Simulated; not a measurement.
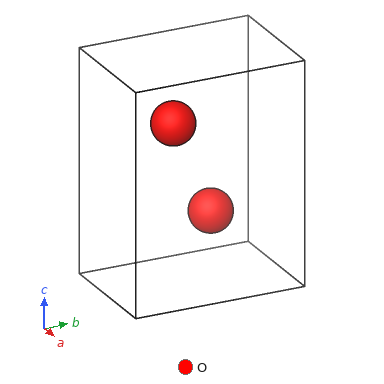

System: O, space group P6_3/mmc (No. 194). The picture shows the conventional cell.

The given structure:
```cif
data_structure
_symmetry_space_group_name_H-M 'P 1'
_symmetry_Int_Tables_number 1
_cell_length_a 2.6759
_cell_length_b 2.6759
_cell_length_c 2.6292
_cell_angle_alpha 90.000
_cell_angle_beta 90.000
_cell_angle_gamma 120.000
_cell_volume 16.30
loop_
_atom_site_label
_atom_site_type_symbol
_atom_site_fract_x
_atom_site_fract_y
_atom_site_fract_z
_atom_site_occupancy
O1 O 0.33333 0.66667 0.25000 1
O2 O 0.66667 0.33333 0.75000 1
```

How it was computed, with an electronic-structure code: periodic Kohn-Sham DFT of a crystal at fixed atoms, scaled to the stated factor times the given cell; pressure positive in compression, energy less spherical unpolarised free atoms. Level: PBE.

- method: all-electron LAPW
- relativity: scalar
- k mesh: 15×15×8
- occupations: Fermi–Dirac
- smearing width: 0.08 eV
- basis error target: 1 (meV/atom)
- nucleus: Gaussian

V(given) is 8.15 Å³/atom.

What does the calculation give for the energy less free atoms and pressure against V/V(given)? The V/V(given) takes the values 0.96, 0.98, 1.00, 1.02, 1.04.

A third-order Birch–Murnaghan fit gives V0 = 8.15 Å³/atom, B0 = 158 GPa and B′ = 4.4. The energy less free atoms is −2.8895 eV/atom at V/V(given) 0.96 and −2.8902 eV/atom at 1.04; the lowest computed point is at V/V(given) 1.00 (−2.8963 eV/atom). The pressure falls from 7.0 GPa at V/V(given) 0.96 to −5.7 GPa at 1.04, and changes sign near 1.00.

```json
{"V/V(given)": "0.96", "energy less free atoms (eV/atom)": "-2.8895", "pressure (GPa)": "7.0"}
{"V/V(given)": "0.98", "energy less free atoms (eV/atom)": "-2.8947", "pressure (GPa)": "3.3"}
{"V/V(given)": "1.00", "energy less free atoms (eV/atom)": "-2.8963", "pressure (GPa)": "0.0"}
{"V/V(given)": "1.02", "energy less free atoms (eV/atom)": "-2.8947", "pressure (GPa)": "-3.0"}
{"V/V(given)": "1.04", "energy less free atoms (eV/atom)": "-2.8902", "pressure (GPa)": "-5.7"}
```

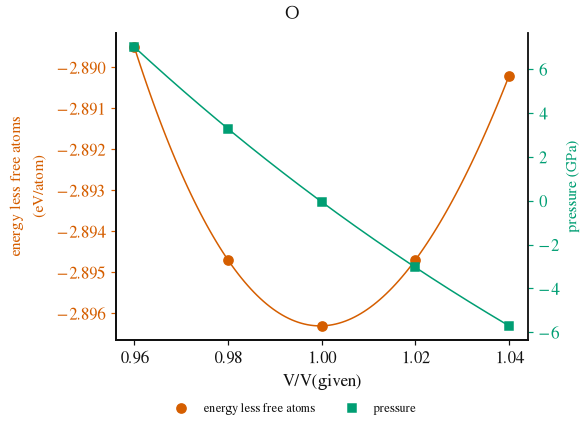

Caveats: a lower magnetic state may exist; the atomic fractions, and in a volume scan the shape, are frozen while scaling, which makes layered, chain and framework solids too stiff.

Cost: 5 timed runs behind this (inputs of 2 atoms) took 7.3 to 10 s of wall time each (median 8 s), on one thread (processor not recorded). The program was a development build.
